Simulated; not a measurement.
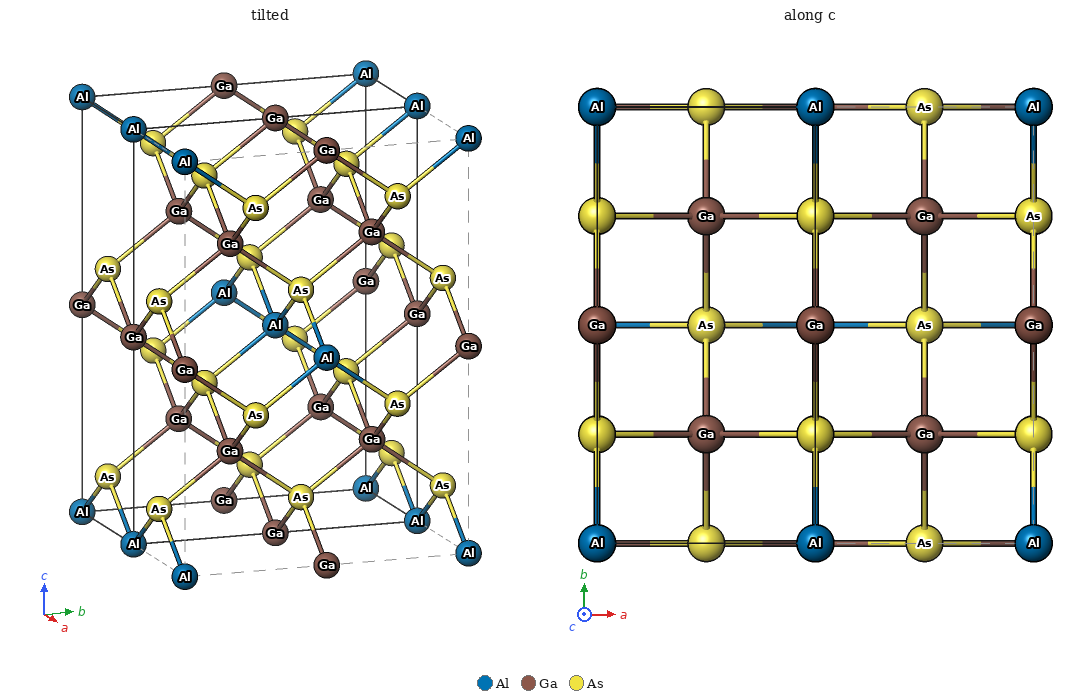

Shown here is a ball-and-stick view of the crystal, taken slightly off an axis and along the c axis. The picture spans 2×1×1 cells, one conventional unit cell being drawn with solid lines.

AlGa$_{3}$As$_{4}$, space group Amm2 (No. 38), a = 4.01 Å, b = 8.02 Å, c = 11.33 Å, α = 90.00°, β = 90.00°, γ = 90.00°.

Run with an electronic-structure code, difference of finished runs, DFT, r2SCAN, plane waves, PAW and these settings: 500 eV cutoff.

> Predict the gap.

A semiconductor at this level, with a gap of 1.18 eV.

Provenance: a structure type filled with these elements by a generator (whether the compound takes this form wasn't checked). Earlier steps of the study, as a rule a relaxation of our own, may have changed the cell and positions, so they can lie some per cent off the listed ones. A calculation with the program used it as input.
